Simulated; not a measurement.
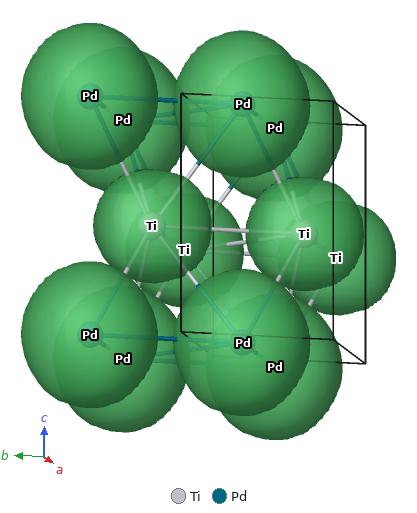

Figure 1: TiPd. Isosurface of the valence electron density at 0.3 e/Å³ (green), seen at an oblique angle. Sticks mark near contacts.

Space group P-6m2; a structure generated by program, which may or may not match a known phase; computed without spin polarisation.

Method: DFT PBE, scalar-relativistic, plane waves, PAW.

The density is the valence pseudo-density of a PAW calculation; it isn't the true density close to the nuclei.

The calculation's input:

```
crystal:
  lattice:
    - [2.81105321, 0.0, 0.0]
    - [-1.40552661, 2.43444349, 0.0]
    - [0.0, 0.0, 4.59044989]
  atoms:
    - { symbol: Ti, position: [0.66666667, 0.33333333, 0.5] }
    - { symbol: Pd, position: [0.33333333, 0.66666667, 0.0] }
basis:
  ecutwfc: 420
kpoints:
  mp_grid: { grid: [24, 24, 12] }
hamiltonian:
  xc: pbe
scf:
  occupations: { method: gaussian, width: 0.1 }
output:
  forces: true
  stress: true
  eigenvalues: true
  write_density: true
  write_potential: true
  elf: true
  volumetric_format: npy
relax:
  adjacent_minimum: "off"
  f_tol: 0.01
  max_steps: 80
  cell: { stress_tol: 0.05 }
```

Command:

```sh
dft run input.yaml --threads 1 --pin off --max-ram 2560MiB --backend cpu --events-out ev --progress --plain --runs-dir out
```

Below, planes, directions and counts refer to the conventional cell (a = 2.90 Å, b = 2.90 Å, c = 4.36 Å, α = 90.00°, β = 90.00°, γ = 120.00°).

The fields are those of the run's last geometry, not of the input's.

### How is the density connected at this value?

At this value the density breaks into separate islands; it holds about 85 % of the electrons treated as valence (semicore included). It bridges none of the near contacts. It is pinched off along the sampled Ti–Pd (2.75 Å), Pd–Pd (2.90 Å) and Ti–Ti (2.90 Å) contacts. On the grid the lowest density along these lines, outside the cores, is 0.25 e/Å³ (Ti–Pd, 2.75 Å), 0.24 e/Å³ (Pd–Pd, 2.90 Å) and 0.19 e/Å³ (Ti–Ti, 2.90 Å).

Run time: the PBE cell relaxation behind this (2 atoms in its input) took 5 min (wall time) on one thread of Arm Neoverse N1, with a peak memory of 0.56 GiB. The host was shared with other jobs. The program was a development build.
